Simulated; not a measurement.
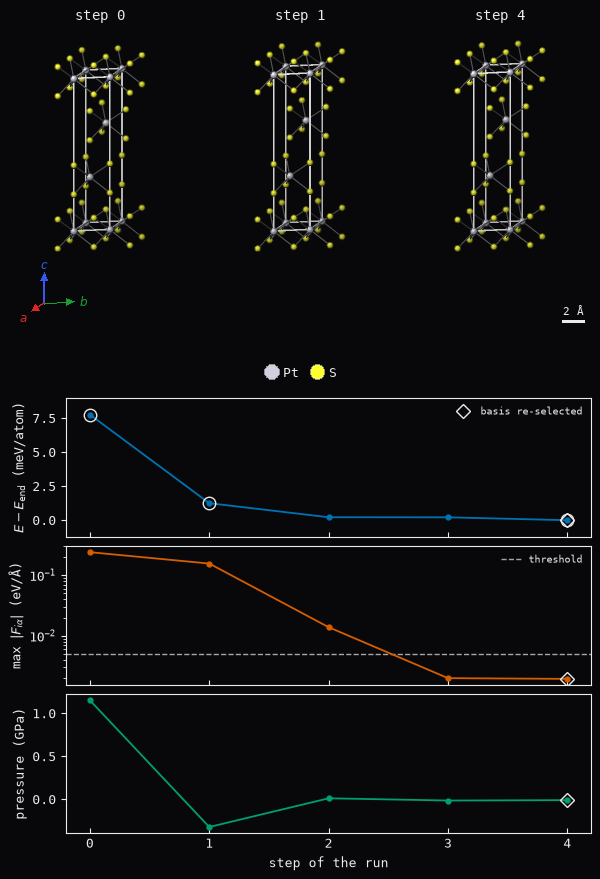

Frames of a relaxation of crystalline PtS2 (built on the 3R (MoS2) bulk type), marked on the history of the run. The picture is a ball-and-stick view of the conventional cell (3 times the calculation's cell), seen slightly off an axis. Lengths and directions refer to the drawn axes.

These are results of DFT, r2SCAN+rVV10, plane waves, PAW, not measurements. Set-up: plane-wave cutoff 500 eV; k-point mesh 8 × 8 × 8; occupations fermi dirac; smearing width 0.02 eV; no spin polarisation; cell and atoms relaxed; force threshold 0.005 eV/Å.

### What happens along the run?

The energy falls by 7.8 meV per atom in 3 accepted moves (4 points after the start). The largest force component goes from 0.24 to 0.0019 eV/Å. Pressure: 1.15 GPa at the start and −0.01 GPa at the end. The SCF was repeated once at an unchanged geometry on a basis and grid sized afresh for the cell, which shifted the energy by 0.2 meV per atom at most. The largest move relative to the cell is that of an S atom, 0.073 Å along +c. Largest moves by element: S 0.073 Å, Pt 0.004 Å. Cell: a = b 3.460 → 3.478 Å (+0.5 %), c 14.816 → 15.288 Å (+3.2 %). Volume +4.3 %. Near-neighbour distances that change, for instance: Pt–S 2.418 → 2.409 Å. The space group stays R3m (No. 160). Energy changes below include the shifts from bases selected anew. From step 0 to 1: an S atom moves most (0.04 Å), volume +3.2 %, energy −6.5 meV per atom. From step 1 to 4: an S atom moves most (0.03 Å), volume +1.1 %, energy −1.3 meV per atom.

```tsv
step	E − E(0), meV/atom	largest force component, eV/Å	pressure, GPa	volume, Å³/atom	note
0	0.00	0.2405	1.15	17.065	
1	-6.51	0.1562	-0.32	17.603	
2	-7.55	0.0139	0.01	17.770	
3	-7.55	0.0020	-0.01	17.797	
4	-7.76	0.0019	-0.01	17.797	same geometry, new basis
```

The r2SCAN+rVV10 relaxation behind this (3 atoms in its input) took 52 s on 2 threads of Arm Neoverse V2, with a peak memory of 0.61 GiB. Launch command: `dft run input.yaml --threads 2 --pin off --max-ram 2211MiB --backend cpu --events-out ev --progress --plain --runs-dir out`. The host was shared, so the time is rough. The program was a development build.
